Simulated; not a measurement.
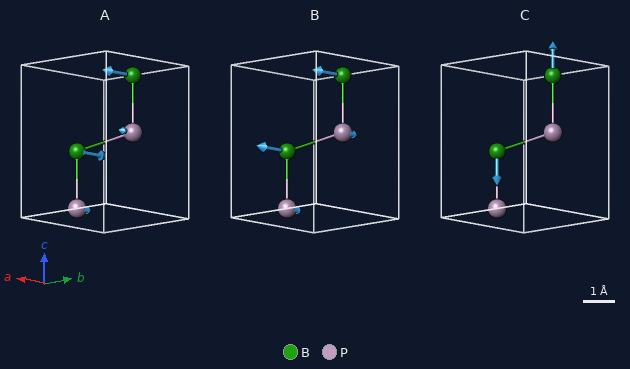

Modes of solid BP (a generated structure), space group P6₃mc (No. 186), at the zone centre (one member of each degenerate set). Displacements are drawn as blue arrows; their common scale and sign are arbitrary. A ball-and-stick model of the cell of the calculation, seen from a free direction.

The calculation used DFT PBE, scalar-relativistic, plane waves, PAW.

Frequencies are those without the non-analytic (LO–TO) term.

Question: Give the symmetry species and the selection rules of each.

Answer: A is E₂, Raman-active by symmetry (755 cm⁻¹). B is E₁, infrared- and Raman-active by symmetry (796 cm⁻¹). C is B₁, silent by symmetry (neither infrared- nor Raman-active) (751 cm⁻¹).

Cost: the PBE phonon run behind this took 3.4 min (wall time) on one thread of Intel Xeon 6975P-C (Granite Rapids), with a peak memory of 0.96 GiB. The host was shared, so the time is rough. The program was a development build.
